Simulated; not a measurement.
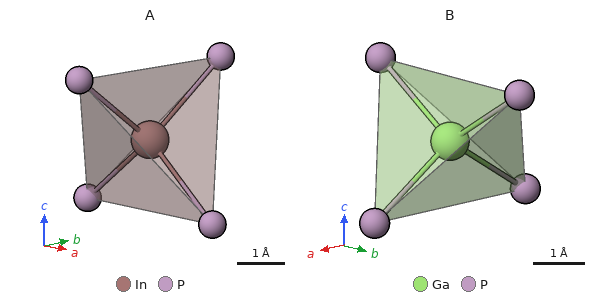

Coordination polyhedra in InGaP₂ (P-4m2). Shape measures S are computed against regular polyhedra or, for capped shapes, the nearer of the equal-edge and equal-bond forms. Source: the end point of a relaxation with DFT, PBE, plane waves, PAW; the starting structure was generated, so it need not be a known form of this composition.

Name each polyhedron.

A. InP4: a slightly distorted tetrahedron (coordination number 4, S = 0.17; next best see-saw, S = 9.1); mean bond 2.55 Å.
B. GaP4: a slightly distorted tetrahedron (coordination number 4, S = 0.14; next best see-saw, S = 8.4); mean bond 2.41 Å.

Cost: the PBE relaxation behind this (4 atoms in its input) took 20 s of wall time on 2 threads of Arm Neoverse V1. The host was shared, so the time is rough. The program was a development build.
